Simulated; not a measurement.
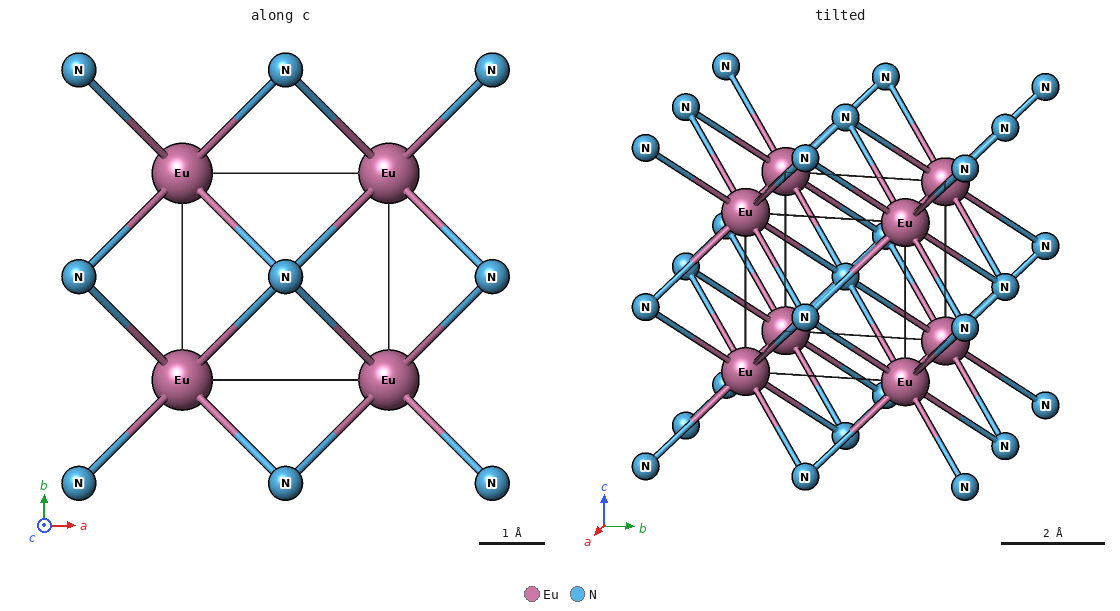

Ball-and-stick representation of a periodic structure, projected along the c axis and slightly off an axis. The wireframe shows the conventional unit cell. Some atoms of the next cells are drawn as well.

EuN, space group Pm-3m (No. 221), a = 3.20 Å, b = 3.20 Å, c = 3.20 Å, α = 90.00°, β = 90.00°, γ = 90.00°.

Level of theory and settings: unnamed code, DFT PBE+U, scalar-relativistic, plane waves, PAW, E_cut = 420 eV, the zone sampled with 10×10×10 points, Gaussian smearing of 0.05 eV, U_eff = 6.00 eV on Eu f, collinear spins. The state is ferrimagnetic, in a cell of 2 atoms.

**What is the band gap, if any?**

No gap: in this calculation bands cross the Fermi level.

**What pressure does the calculation give for this cell?**

The computed pressure is -2.9 GPa (stretched: it would shrink).

Provenance: a structure type filled with these elements by a generator (whether the compound takes this form wasn't checked). The cell was then strained or its atoms displaced on purpose. The program was used for an electronic-structure calculation on it.

Cost: the PBE+U single point behind this (2 atoms in its input) needed 4.9 s of wall time on 2 threads of Arm Neoverse V2, with a peak memory of 0.37 GiB. Launch command: `dft run input.yaml --threads 2 --pin off --max-ram 2662MiB --backend cpu --events-out ev --progress --plain --runs-dir out`. The host was shared, so the time is rough. The program was a development build.
